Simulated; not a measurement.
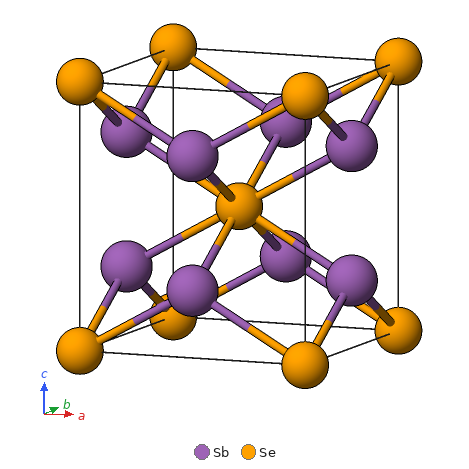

Structure drawing (ball-and-stick), viewed slightly off an axis. The conventional unit cell is drawn as a box. Cell: a = 5.43 Å, b = 5.43 Å, c = 6.06 Å, α = 90.00°, β = 90.00°, γ = 90.00°.

The cell started as a structure type filled with these elements by a generator (whether the compound takes this form wasn't checked). Earlier steps of the study, as a rule a relaxation of our own, may have changed the cell and positions, so they can lie some per cent off the listed ones. An electronic-structure calculation with the program was run on it.

### Notes on the structure:

The structure is one of Sb2Se. It is body-centred tetragonal, space group I4/mmm (No. 139). It has 6 atoms to the cell (4 Sb, 2 Se). Se is linked to eight Sb in a distorted cubic arrangement at about 3.1 Å. Some metal-metal contacts may not be counted. The bonds build a three-dimensional framework.

Method used: DFT PBE, scalar-relativistic, plane waves, PAW. It ran with a 420 eV plane-wave basis, k-points about 0.14 Å⁻¹ apart, Gaussian smearing of 0.1 eV, no spin polarisation.

### Predict the gap.

No gap: in this calculation bands cross the Fermi level.

### Give the Bader charge of each element.

Sb +0.27 e; Se -0.55 e.

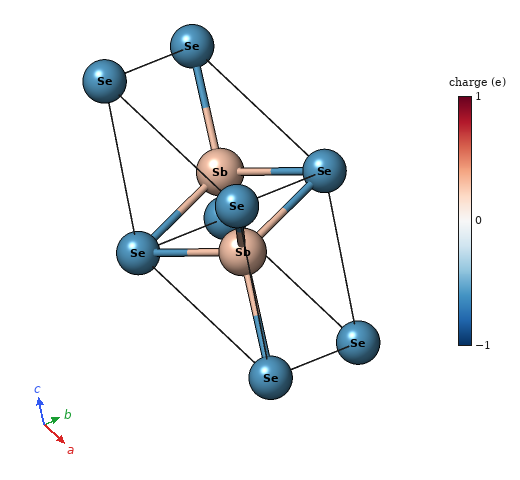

The atoms coloured by those charges. The run's cell of 3 atoms is drawn, so axes and origin can differ from the first picture.

### Has the structure come to rest?

Yes. All forces vanish to within 0.01 eV/Å. The pressure is 0.0 GPa, close to zero.

Time and hardware: the PBE single point behind this (3 atoms in its input) took 75 s on one thread of Arm Neoverse V1, with a peak memory of 0.73 GiB. The command was `dft run input.yaml --threads 1 --pin off --max-ram 2560MiB --backend cpu --events-out ev --progress --plain --runs-dir out`. The host was shared with other jobs. The program was a development build.
